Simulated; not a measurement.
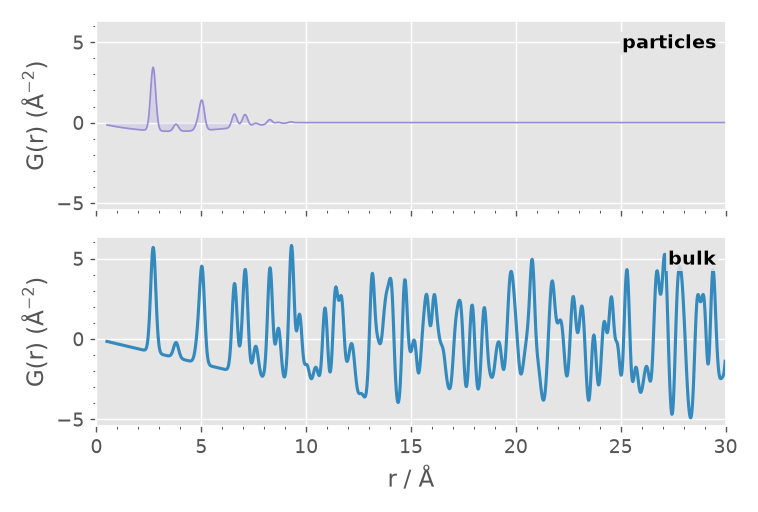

Simulated X-ray pair distribution function, G(r) = R(r)/r − 4πρ₀r, summed over the atomic distances of the structure with each pair weighted by the product of the atomic numbers (X-ray weights at Q = 0); every distance is a Gaussian of σ = 0.12 Å, for spherical particles of Ta6S with the bulk structure: the bulk G(r) is multiplied by the envelope of a sphere of diameter D, 1 − 3r/2D + r³/2D³, with no surface relaxation. The number density is 0.0247 atoms per Å³. It is based on the geometry relaxed with DFT PBE, scalar-relativistic, plane waves, PAW; the starting structure was generated, so it need not be a known form of this composition.

> How large are the particles?

About 10 Å (1.0 nm): the signal is half of the bulk amplitude at r ≈ 3.5 Å and vanishes at r = D, fading from view somewhat earlier.

> Roughly how many atoms does one particle hold?

About 13 (number density 0.0247 Å⁻³ times πD³/6).

The PBE cell relaxation behind this (7 atoms in its input) took 2.6 min (wall time) on one thread (processor not recorded). Launch command: `dft run input.yaml --threads 1 --pin off --max-ram 2560MiB --backend cpu --events-out ev --progress --plain --runs-dir out`. The program was a development build.
